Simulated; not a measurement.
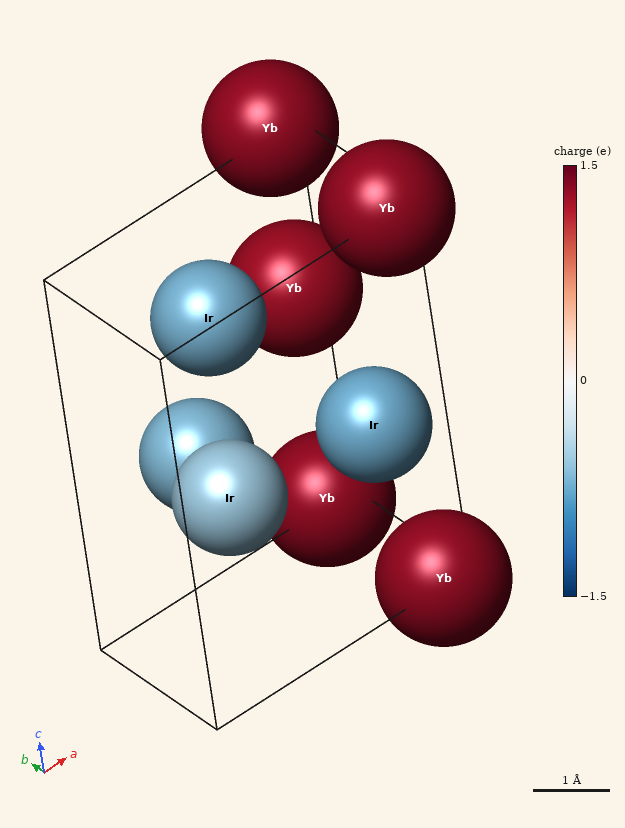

The structure above is drawn in spheres-only style and viewed slightly off an axis. The lines enclose the cell (the run's own, in a reduced setting); boundary atoms appear with their images. The atoms of this YbIr2 cell are coloured by their Bader charge.

Setup: DFT, PAW plane waves, PBE; plane waves to 420 eV, k-points about 0.37 Å⁻¹ apart, Fermi-Dirac smearing of 0.1 eV, collinear spins. The pressure of the cell is 49 GPa.

Question: What do the colours say about charge transfer?

Answer: Most positive: Yb; most negative: Ir. Charges: about Yb +1.3 e; Ir -0.7 to -0.5 e.

Provenance: a known structure type with the cell strained and the atoms shaken on purpose; not relaxed. The program was used for an electronic-structure calculation on it.

At this level of theory the cell isn't at rest (compressed, at 49 GPa and force components up to 7.5 eV/Å), so its distances can differ from those at equilibrium, the more so the softer the solid.

Time and hardware: the run behind this (6 atoms in its input) took 1.9 min on one thread (processor not recorded). The program was a development build.
